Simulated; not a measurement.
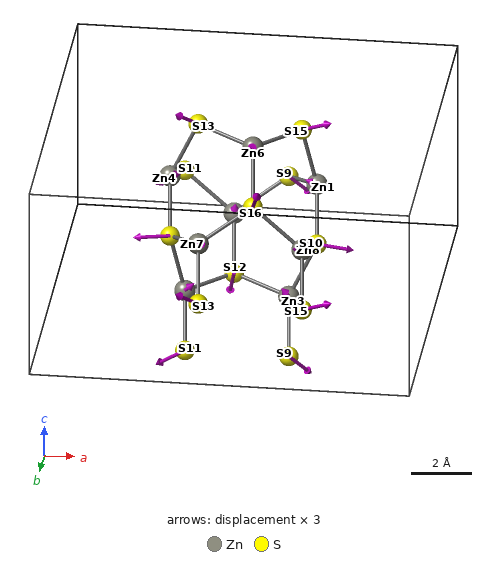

A relaxation of a wire of composition ZnS. The starting structure is drawn; purple arrows show the displacements (the part carried along by the change of the cell is left out), 3 times their true length.

Style: ball-and-stick. Shown: the cell of the calculation, with the vacuum cut short, from a free direction.

Case: (4,0) tube.

The calculation used DFT PBE, scalar-relativistic, plane waves, PAW.

The input:
```yaml
crystal:
  lattice:
    - [13.4, 0.0, 0.0]
    - [0.0, 13.7, 0.0]
    - [0.0, 0.0, 6.7308990642]
  atoms:
    - { symbol: Zn, position: [0.6846238381, 0.5, 0.6666666667] }
    - { symbol: Zn, position: [0.5, 0.6805809804, 0.6666666667] }
    - { symbol: Zn, position: [0.6305487679, 0.6276900358, 0.1666666667] }
    - { symbol: Zn, position: [0.3153761619, 0.5, 0.6666666667] }
    - { symbol: Zn, position: [0.3694512321, 0.6276900358, 0.1666666667] }
    - { symbol: Zn, position: [0.5, 0.3194190196, 0.6666666667] }
    - { symbol: Zn, position: [0.3694512321, 0.3723099642, 0.1666666667] }
    - { symbol: Zn, position: [0.6305487679, 0.3723099642, 0.1666666667] }
    - { symbol: S, position: [0.6305487679, 0.6276900358, 0.8333333333] }
    - { symbol: S, position: [0.6846238381, 0.5, 0.3333333333] }
    - { symbol: S, position: [0.3694512321, 0.6276900358, 0.8333333333] }
    - { symbol: S, position: [0.5, 0.6805809804, 0.3333333333] }
    - { symbol: S, position: [0.3694512321, 0.3723099642, 0.8333333333] }
    - { symbol: S, position: [0.3153761619, 0.5, 0.3333333333] }
    - { symbol: S, position: [0.6305487679, 0.3723099642, 0.8333333333] }
    - { symbol: S, position: [0.5, 0.3194190196, 0.3333333333] }
basis:
  ecutwfc: 420
kpoints:
  mp_grid: { grid: [1, 1, 7] }
hamiltonian:
  xc: pbe
scf:
  occupations: { method: gaussian, width: 0.05 }
output:
  forces: true
  stress: true
  eigenvalues: true
  populations: true
  write_density: true
  write_potential: true
  elf: true
  volumetric_format: npy
relax:
  adjacent_minimum: "off"
  f_tol: 0.02
  max_steps: 45
  cell: { fix: [a, b, alpha, beta, gamma], stress_tol: 0.03 }
```

Launched with:
```bash
dft run input.yaml --threads 4 --pin off --max-ram 11264MiB --backend cpu --events-out ev --progress --plain --runs-dir out
```

Q: Which element moves most?

A: Sulfur: up to 0.42 Å, against 0.14 Å for zinc.

Q: What did the optimiser do to the structure, and how much energy did it gain?

A: The largest moves relative to the structure's centre, 0.42 Å, are those of 8 atoms (S9, S10, S11, S12 and others). By element the largest moves are S 0.42 Å, Zn 0.14 Å. Along the periodic axis the drawn cell goes c 6.731 → 6.347 Å (−5.7 %). Among the contacts that change: Zn1–S15 2.201 → 2.278 Å, Zn1–S10 2.244 → 2.282 Å. Bond angles that change, for instance: S10–Zn8–S16 105.3° → 127.7°, Zn1–S10–Zn3 120.6° → 106.1°, Zn3–S10–Zn8 105.3° → 93.2°. The energy falls by 3.382 eV per cell of the calculation in 4 accepted moves (5 points after the start). Largest force component: 1.7 eV/Å at the start, 0.011 eV/Å at the end. The SCF was repeated once at an unchanged geometry on a basis and grid sized afresh for the cell, which shifted the energy by 6.6 meV per cell of the calculation at most. Cost: 44 s on 4 threads of AMD EPYC 9R45 96-Core Processor (Zen 5), with other jobs on the host, peak memory 2.2 GiB.
